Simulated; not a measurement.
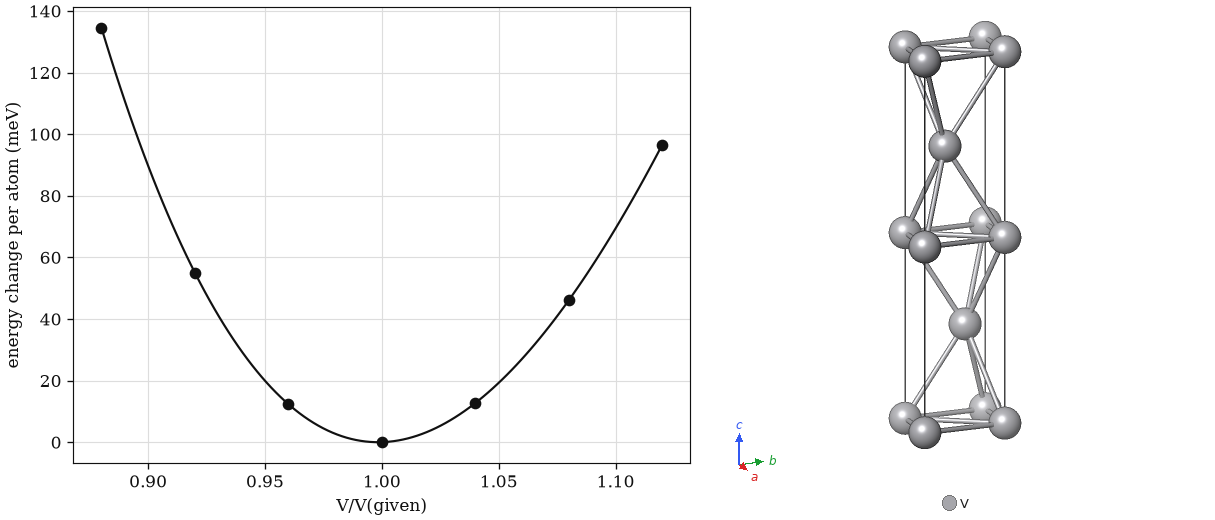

The figure shows the energy change per atom against V/V(given) for V, space group P6_3/mmc (No. 194). The conventional cell is drawn beside the plot.

The given structure:
```xyz
4
Lattice="2.5886 0.0000 0.0000 -1.2943 2.2418 0.0000 0.0000 0.0000 9.1988" Properties=species:S:1:pos:R:3 pbc="T T T"
V    -1.2943    2.2418    9.1988
V    -1.2943    2.2418    4.5994
V     0.0000    1.4945    2.2997
V     1.2943    0.7473    6.8991
```

How it was computed, with an electronic-structure code: plane-wave DFT, scalar-relativistic PAW made under PBE with cores redone for the functional, no dispersion; the given relaxed cell is scaled uniformly, energy at zero smearing counts from the unscaled cell, pressure at the given Fermi-Dirac smearing is positive in compression. Level: PBEsol, no spin polarisation.

wave cutoff 420 eV; smearing width 0.1 eV; k mesh 16×16×4.

V(given) is 13.35 Å³/atom.

From this curve and the settings, what does the calculation give for the pressure at the same points?

The pressure falls from 30.42 GPa at V/V(given) 0.88 to −16.98 GPa at 1.12, and changes sign near 1.00.

```json
{"V/V(given)": "0.88", "pressure (GPa)": "30.42"}
{"V/V(given)": "0.92", "pressure (GPa)": "18.32"}
{"V/V(given)": "0.96", "pressure (GPa)": "8.32"}
{"V/V(given)": "1.00", "pressure (GPa)": "0.06"}
{"V/V(given)": "1.04", "pressure (GPa)": "-6.76"}
{"V/V(given)": "1.08", "pressure (GPa)": "-12.37"}
{"V/V(given)": "1.12", "pressure (GPa)": "-16.98"}
```

Run times: 7 timed runs behind this (PBEsol equation of state; inputs of 4 atoms) took 6.1 to 7.7 s of wall time each (median 6.6 s), on 2 threads (processor not recorded). The program was a development build.
